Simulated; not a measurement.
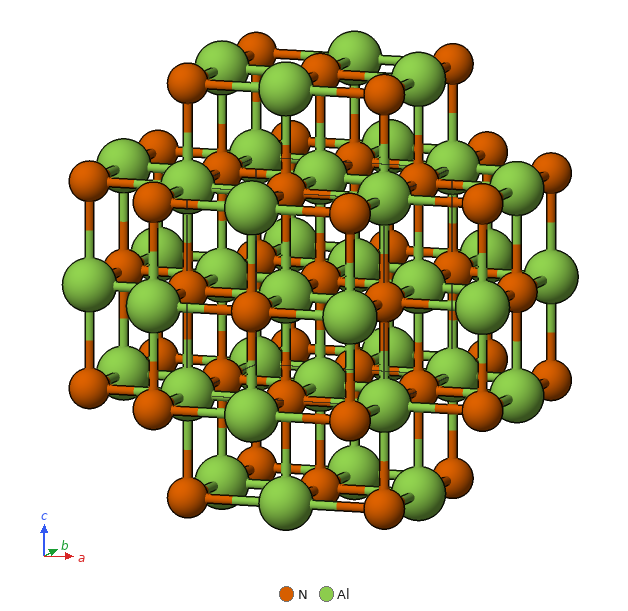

The crystal in a ball-and-stick representation, seen slightly off an axis. One drawn cell (a repeat of the simulation cell) is framed, with atoms on its boundary repeated. Atoms outside the box are added where they are bonded to one inside.

AlN, a = 4.038 Å, b = 4.038 Å, c = 4.038 Å, α = 90.00°, β = 90.00°, γ = 91.31°. Strictly the space group is Immm (No. 71, within 0.01 Å). It is a distorted form of a face-centred cubic structure, space group Fm-3m (No. 225) within 0.25 Å: rock salt (NaCl type). Its origin is a structure type filled with these elements by a generator (whether the compound takes this form wasn't checked). The cell was then strained or its atoms displaced on purpose. It went into a calculation with the program.

This one geometry was computed with an electronic-structure code (DFT, plane waves, PAW) at three levels of theory: r2SCAN, HSE06 and PBE. It was relaxed with r2SCAN and then strained.

**Which level gives the highest pressure at this volume, and what does that say about its equilibrium volume?**

Highest: PBE (6.5 GPa), which points to the largest equilibrium volume. Lowest, with the smallest volume: HSE06 (-1.5 GPa). Levels within 0.5 GPa of each other can't be told apart.

**How does the band gap change with the level of theory?**

PBE: a gap of 4.33 eV, indirect; r2SCAN: a gap of 5.14 eV, indirect; HSE06: a gap of 5.70 eV, indirect.

**Collect the results in a table.**

| level | cutoff (eV) | k-mesh of the run's cell | gap (eV) | pressure (GPa) |
| --- | --- | --- | --- | --- |
| r2SCAN | 500 | 10×10×10 | 5.14 | 0.1 |
| HSE06 | 420 | 8×8×8 | 5.70 | -1.5 |
| PBE | 420 | 10×10×10 | 4.33 | 6.5 |

Gaps are taken on the k-mesh, the band path or extra points of each run.

Wall-clock times with 2 atoms in the input: PBE single point, 0.73 s; r2SCAN single point, 1.7 s; HSE06 single point, 15 s. They ran on 4 threads (processor not recorded). The times give a sense of scale, and aren't a controlled comparison. The program was a development build.
